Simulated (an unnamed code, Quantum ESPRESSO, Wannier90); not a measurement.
# straight chain of alternating Cu and I, spacing 2.42 Å: Wannier functions and conductance, part 3 of 5

Wanted: localised orbitals and the quantum conductance of this wire: straight chain of alternating Cu and I, spacing 2.42 Å.

Quantum ESPRESSO 7.5 and Wannier90 3.1.0; plane-wave DFT, PBEsol, GBRV ultrasoft pseudopotentials; cross-check by the unnamed code with PAW datasets.

So far. Step 2 (SCF with pw.x): The run needed 11 iterations to bring the estimated error under 1e-07 Ry.

## 6. Localisation, bands and conductance

Level of this step: maximally localised Wannier functions and ballistic conductance; plane-wave DFT, PBEsol, GBRV ultrasoft pseudopotentials (Wannier90).

After disentangling and localising, transport_mode = bulk builds principal layers from hoppings within dist_cutoff and counts open channels.

The input, wan.win:

```
num_wann = 10
num_bands = 29
num_iter = 200
num_print_cycles = 20
conv_tol = 1e-8
conv_window = 5
guiding_centres = true
dis_num_iter = 1500
dis_conv_tol = 1e-8
dis_win_min = -14.3051
dis_win_max = 5.6949
dis_froz_max = -1.8051
search_shells = 120
fermi_energy = -3.3051

transport = true
transport_mode = bulk
one_dim_axis = z
dist_cutoff = 19.27
dist_cutoff_mode = one_dim
tran_win_min = -4.0
tran_win_max = 2.0
tran_energy_step = 0.02

bands_plot = true
bands_num_points = 96
begin kpoint_path
G 0.0 0.0 0.0 Z 0.0 0.0 0.5
end kpoint_path

begin projections
Cu:s;d
I:s;p
end projections

begin unit_cell_cart
ang
  8.0000000000 0.0000000000 0.0000000000
  0.0000000000 8.0000000000 0.0000000000
  0.0000000000 0.0000000000 4.8432000000
end unit_cell_cart

begin atoms_frac
  Cu 0.0000000000 0.0000000000 0.0000000000
  I  0.0000000000 0.0000000000 0.5000000000
end atoms_frac

mp_grid = 1 1 8
begin kpoints
  0.0 0.0 0.0000000000
  0.0 0.0 0.1250000000
  0.0 0.0 0.2500000000
  0.0 0.0 0.3750000000
  0.0 0.0 0.5000000000
  0.0 0.0 0.6250000000
  0.0 0.0 0.7500000000
  0.0 0.0 0.8750000000
end kpoints
```

Command:

```console
> OMP_NUM_THREADS=1 wannier90.x wan > wan.run.log
```

Log:

```text
[banner, memory and clock lines left out]
+---------------------------------------------------+
             |                                                   |
             |                   WANNIER90                       |
             |                                                   |
             +---------------------------------------------------+
             |                                                   |
             |        Welcome to the Maximally-Localized         |
             |        Generalized Wannier Functions code         |
             |                             |
             |                                                   |
             |                                                   |
             |  Wannier90 Developer Group:                       |
             |    Giovanni Pizzi    (EPFL)                       |
             |    Valerio Vitale    (Cambridge)                  |
             |    David Vanderbilt  (Rutgers University)         |
             |    Nicola Marzari    (EPFL)                       |
             |    Ivo Souza         (Universidad del Pais Vasco) |
             |    Arash A. Mostofi  (Imperial College London)    |
             |    Jonathan R. Yates (University of Oxford)       |
             |                                                   |
             |  For the full list of Wannier90 3.x authors,      |
             |  please check the code documentation and the      |
             |  README on the GitHub page of the code            |
             |                                                   |
             |                                                   |
             |                                                   |
             |  [ref] "Wannier90 as a community code:            |
             |        new features and applications",            |
             |        165902 (2020).                             |
             |            |
             |                                                   |
             |  in any publications arising from the use of      |
             |                                                   |
             |  [ref] "Maximally Localized Generalised Wannier   |
             |         Functions for Composite Energy Bands"     |
             |         N. Marzari and D. Vanderbilt              |
             |         Phys. Rev. B 56 12847 (1997)              |
             |                                                   |
             |  [ref] "Maximally Localized Wannier Functions     |
             |         for Entangled Energy Bands"               |
             |         I. Souza, N. Marzari and D. Vanderbilt    |
             |         Phys. Rev. B 65 035109 (2001)             |
             |                                                   |
             |                                                   |
             | Copyright (c) 1996-2020                           |
             |        The Wannier90 Developer Group and          |
             |        individual contributors                    |
             |                                                   |
             |      Release: 3.1.0        5th March    2020      |
             |                                                   |
             | This program is free software; you can            |
             | redistribute it and/or modify it under the terms  |
             | of the GNU General Public License as published by |
             | the Free Software Foundation; either version 2 of |
             | the License, or (at your option) any later version|
             |                                                   |
             | This program is distributed in the hope that it   |
             | will be useful, but WITHOUT ANY WARRANTY; without |
             | even the implied warranty of MERCHANTABILITY or   |
             | FITNESS FOR A PARTICULAR PURPOSE. See the GNU     |
             | General Public License for more details.          |
             |                                                   |
             | You should have received a copy of the GNU General|
             | Public License along with this program; if not,   |
             | write to the Free Software Foundation, Inc.,      |
             | 675 Mass Ave, Cambridge, MA 02139, USA.           |
             |                                                   |
             +---------------------------------------------------+
[date or host left out]
             +---------------------------------------------------+

 ******************************************************************************
 * -> Using CODATA 2006 constant values                                       *
 *    (                      *
 * -> Using Bohr value from CODATA                                            *
 ******************************************************************************

 Running in serial (with parallel executable)

                                    ------
                                    SYSTEM
                                    ------

                              Lattice Vectors (Ang)
                    a_1     8.000000   0.000000   0.000000
                    a_2     0.000000   8.000000   0.000000
                    a_3     0.000000   0.000000   4.843200

                   Unit Cell Volume:     309.96480  (Ang^3)

                        Reciprocal-Space Vectors (Ang^-1)
                    b_1     0.785398   0.000000   0.000000
                    b_2     0.000000   0.785398   0.000000
                    b_3     0.000000   0.000000   1.297321

 *----------------------------------------------------------------------------*
 |   Site       Fractional Coordinate          Cartesian Coordinate (Ang)     |
 +----------------------------------------------------------------------------+
 | Cu   1   0.00000   0.00000   0.00000   |    0.00000   0.00000   0.00000    |
 | I    1   0.00000   0.00000   0.50000   |    0.00000   0.00000   2.42160    |
 *----------------------------------------------------------------------------*
                                ------------
                                K-POINT GRID
                                ------------

             Grid size =  1 x  1 x  8      Total points =    8

 *---------------------------------- MAIN ------------------------------------*
 |  Number of Wannier Functions               :                10             |
 |  Number of Objective Wannier Functions     :                10             |
 |  Number of input Bloch states              :                29             |
[...]
255      15.03473504      15.03473487       1.116E-08      0.14    <-- DIS
     256      15.03473503      15.03473487       1.086E-08      0.14    <-- DIS
     257      15.03473502      15.03473487       1.056E-08      0.14    <-- DIS
     258      15.03473502      15.03473486       1.028E-08      0.14    <-- DIS
     259      15.03473501      15.03473486       9.997E-09      0.14    <-- DIS
     260      15.03473501      15.03473486       9.725E-09      0.14    <-- DIS
     261      15.03473500      15.03473486       9.461E-09      0.15    <-- DIS

             <<<      Delta < 1.000E-08  over  3 iterations     >>>
             <<< Disentanglement convergence criteria satisfied >>>

        Final Omega_I    15.03473486 (Ang^2)

 +----------------------------------------------------------------------------+

 Writing checkpoint file wan.chk... done

 *------------------------------- WANNIERISE ---------------------------------*
 +--------------------------------------------------------------------+<-- CONV
 | Iter  Delta Spread     RMS Gradient      Spread (Ang^2)      Time  |<-- CONV
 +--------------------------------------------------------------------+<-- CONV

 Initial State
  WF centre and spread    1  (  0.000000,  0.000000,  0.000000 )     3.09453347
  WF centre and spread    2  ( -0.000000, -0.000000,  0.000000 )     0.53988218
  WF centre and spread    3  ( -0.000000,  0.000000, -0.000000 )     0.46781217
  WF centre and spread    4  (  0.000000,  0.000000, -0.000000 )     0.46781217
  WF centre and spread    5  ( -0.000000,  0.000000, -0.000000 )     0.39043347
  WF centre and spread    6  (  0.000000, -0.000000, -0.000000 )     0.39428074
  WF centre and spread    7  (  0.000000,  0.000000,  2.421600 )     4.55413436
  WF centre and spread    8  ( -0.000000, -0.000000,  2.421600 )     2.80816875
  WF centre and spread    9  ( -0.000000, -0.000000,  2.421600 )     1.83392675
  WF centre and spread   10  (  0.000000,  0.000000,  2.421600 )     1.83392675
  Sum of centres and spreads (  0.000000,  0.000000,  9.686400 )    16.38491082

      0     0.164E+02     0.0000000000       16.3849108205       0.15  <-- CONV
        O_D=      0.0000000 O_OD=      1.3501760 O_TOT=     16.3849108 <-- SPRD
 Cycle:      1
  WF centre and spread    1  (  0.000000,  0.000000,  0.000000 )     3.11742359
  WF centre and spread    2  ( -0.000000, -0.000000,  0.000000 )     0.53683251
  WF centre and spread    3  ( -0.000000,  0.000000, -0.000000 )     0.46875756
  WF centre and spread    4  (  0.000000,  0.000000, -0.000000 )     0.46875756
  WF centre and spread    5  ( -0.000000,  0.000000, -0.000000 )     0.39043347
  WF centre and spread    6  (  0.000000, -0.000000, -0.000000 )     0.39428074
[...]
Sum of centres and spreads (  0.000000,  0.000000,  9.686400 )    16.24601160

      1    -0.139E+00     1.6126861969       16.2460116042       0.15  <-- CONV
        O_D=      0.0000000 O_OD=      1.2112767 O_TOT=     16.2460116 <-- SPRD
 Delta: O_D=  0.1752924E-11 O_OD= -0.1388992E+00 O_TOT= -0.1388992E+00 <-- DLTA
 Cycle:     20
[...]
Sum of centres and spreads (  0.000000,  0.000000,  9.686400 )    16.05169232

     20    -0.105E-06     0.0020058988       16.0516923195       0.16  <-- CONV
        O_D=      0.0000000 O_OD=      1.0169575 O_TOT=     16.0516923 <-- SPRD
 Delta: O_D= -0.5026656E-13 O_OD= -0.1048829E-06 O_TOT= -0.1048829E-06 <-- DLTA

             <<<     Delta < 1.000E-08  over  5 iterations     >>>
             <<< Wannierisation convergence criteria satisfied >>>

 Final State
[...]
WF centre and spread    3  (  0.000000,  0.000000, -0.000000 )     0.47819756
  WF centre and spread    4  (  0.000000,  0.000000, -0.000000 )     0.47819756
  WF centre and spread    5  ( -0.000000,  0.000000, -0.000000 )     0.39043347
  WF centre and spread    6  (  0.000000, -0.000000, -0.000000 )     0.39428074
  WF centre and spread    7  (  0.000000,  0.000000,  2.421600 )     4.45940813
  WF centre and spread    8  ( -0.000000, -0.000000,  2.421600 )     2.36918806
  WF centre and spread    9  ( -0.000000, -0.000000,  2.421600 )     1.81656176
  WF centre and spread   10  (  0.000000, -0.000000,  2.421600 )     1.81656176
  Sum of centres and spreads (  0.000000,  0.000000,  9.686400 )    16.05169216

         Spreads (Ang^2)       Omega I      =    15.034734861
        ================       Omega D      =     0.000000000
                               Omega OD     =     1.016957303
    Final Spread (Ang^2)       Omega Total  =    16.051692164

 Writing checkpoint file wan.chk... done

 *---------------------------------------------------------------------------*
 |                               PLOTTING                                    |
 *---------------------------------------------------------------------------*

 Translated centres
    translation centre in fractional coordinate:  0.000000  0.000000  0.250000
  WF centre     1  (  0.000000,  0.000000,  0.000000 )
  WF centre     2  ( -0.000000, -0.000000,  0.000000 )
  WF centre     3  (  0.000000,  0.000000, -0.000000 )
  WF centre     4  (  0.000000,  0.000000, -0.000000 )
  WF centre     5  ( -0.000000,  0.000000, -0.000000 )
  WF centre     6  (  0.000000, -0.000000, -0.000000 )
  WF centre     7  (  0.000000,  0.000000,  2.421600 )
  WF centre     8  ( -0.000000, -0.000000,  2.421600 )
  WF centre     9  ( -0.000000, -0.000000,  2.421600 )
  WF centre    10  (  0.000000, -0.000000,  2.421600 )

 Calculating interpolated band-structure

 *---------------------------------------------------------------------------*
 |                              TRANSPORT                                    |
 *---------------------------------------------------------------------------*

 Calculation of Quantum Conductance and DoS: bulk mode

 Maximum imaginary part of the real-space Hamiltonian:     0.000000

     Maximum real part of the real-space Hamiltonian at each lattice point
            Lattice point R           Max |H_ij(R)|
                  -5                     0.000000
                  -4                     0.014470
                  -3                     0.027539
                  -2                     0.135129
                  -1                     2.116605
                   0                     5.978628
                   1                     2.116605
                   2                     0.135129
                   3                     0.027539
                   4                     0.014470
                   5                     0.000000

 Number of unit cells inside the principal layer:     4
 Number of Wannier Functions inside the principal layer:    40

 Calculating quantum conductance and density of states... done

 All done: wannier90 exiting
[key lines of the parts left out:]
|  Fermi energy (eV)                         :            -3.305             |
```

This step gave:

```
lead channels at the Fermi level, one spin                                        : 0
total spread                                                                      : 16.05 Å²
gauge-invariant spread                                                            : 15.03 Å²
largest misfit to plane-wave levels between mesh points, inside the frozen window : 0.01060 eV
```

Per spin. Table of quantum conductance of the perfect wire, open channels by energy, zero at the Fermi level:

| energy (eV) | quantum conductance of the perfect wire, open channels |
| --- | --- |
| -4.0000 | 1 |
| -3.7600 | 1 |
| -3.5000 | 1 |
| -3.2600 | 8.5e-6 |
| -3.0000 | 1.1e-8 |
| -2.7600 | 4.0e-7 |
| -2.5000 | 2 |
| -2.2600 | 2 |
| -2.0000 | 3.1e-4 |
| -1.7600 | 1.1e-5 |
| -1.5000 | 3 |
| -1.2600 | 3 |
| -1.0200 | 2 |
| -0.7600 | 2 |
| -0.5000 | 2 |
| -0.2600 | 4.0e-9 |
| 0.0000 | 0 |
| 0.2400 | 0 |
| 0.5000 | 0 |
| 0.7400 | 3.0e-9 |
| 1.0000 | 1.1e-7 |
| 1.2400 | 1.000 |
| 1.5000 | 1 |
| 1.7400 | 1 |
| 2.0000 | 1 |

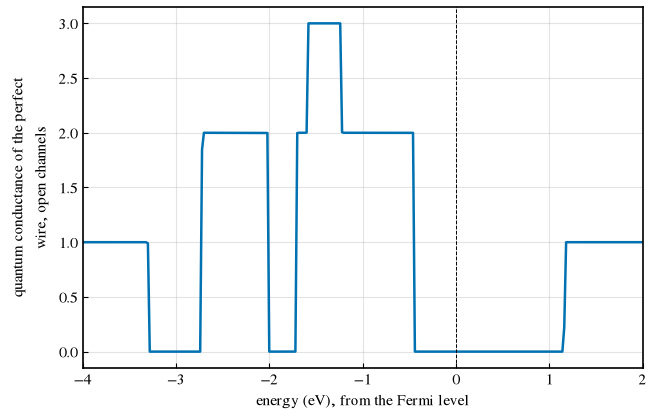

Quantum conductance of the perfect wire, open channels, plotted against energy.

Wannier functions:

| no. | x (Å) | y (Å) | z (Å) | spread (Å²) |
| --- | --- | --- | --- | --- |
| 1 | 0 | 0 | 0 | 3.283 |
| 2 | 0 | 0 | 0 | 0.5663 |
| 3 | 0 | 0 | 0 | 0.4782 |
| 4 | 0 | 0 | 0 | 0.4782 |
| 5 | 0 | 0 | 0 | 0.3904 |
| 6 | 0 | 0 | 0 | 0.3943 |
| 7 | 0 | 0 | 2.422 | 4.459 |
| 8 | 0 | 0 | 2.422 | 2.369 |
| 9 | 0 | 0 | 2.422 | 1.817 |
| 10 | 0 | 0 | 2.422 | 1.817 |

Electronic bands along the path, in eV, zero at the Fermi level; v1 is the highest filled band, c1 the lowest empty one:

| point | v4 | v3 | v2 | v1 | c1 | c2 |
| --- | --- | --- | --- | --- | --- | --- |
| Γ | -1.71 | -1.59 | -1.33 | -1.33 | 1.18 | 5.39 |
| Z | -1.32 | -1.22 | -0.45 | -0.45 | 5.94 | 6.09 |

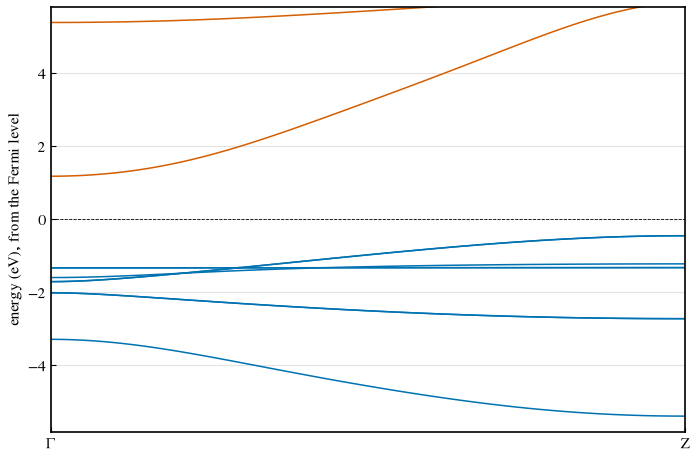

Electronic bands along the path; lines of filled and empty bands in two colours.

Bands and channels are those of the Wannier model: bands that were not projected, and all outside the frozen window, are missing or only approximate.

## 7. Neighbour list from wannier90 -pp, with dis_froz_max − E_F = 0.0

How much does a setting matter? One run is repeated with a change.

wan_w.win, as its differences from the input of step 6:

```diff
@@ -11,3 +11,3 @@
 dis_win_max = 5.6949
-dis_froz_max = -1.8051
+dis_froz_max = -3.3051
 search_shells = 120
```

Command:

```console
> OMP_NUM_THREADS=1 wannier90.x -pp wan_w > wan_w.pp.log
```

## 8. Overlaps and projections

The same post-processing, on the changed run.

The input, wan_w.p2w.in:

```
&inputpp
  prefix = 'nscf'
  outdir = './out'
  seedname = 'wan_w'
  write_mmn = .true.
  write_amn = .true.
  write_unk = .false.
/
```

Command:

```console
> OMP_NUM_THREADS=1 mpirun -n 2 pw2wannier90.x -in wan_w.p2w.in > wan_w.p2w.out
```

(Continued in part 4 of 5.)

[Logs are printed without paths, hosts, clocks, repeated set-up lines and the standing remarks that a program may print on its own settings, such as how far it seeks lower states.]

[Hosts, paths, dates, database ids (printed as entryN), source tags and the programs' standing remarks are cut or masked in the printed files.]

[Maps of the electrostatic potential energy from the unnamed code leave out the sawtooth potential of an applied field or a dipole correction, so their vacuum need not be flat; planar profiles and work functions include it.]
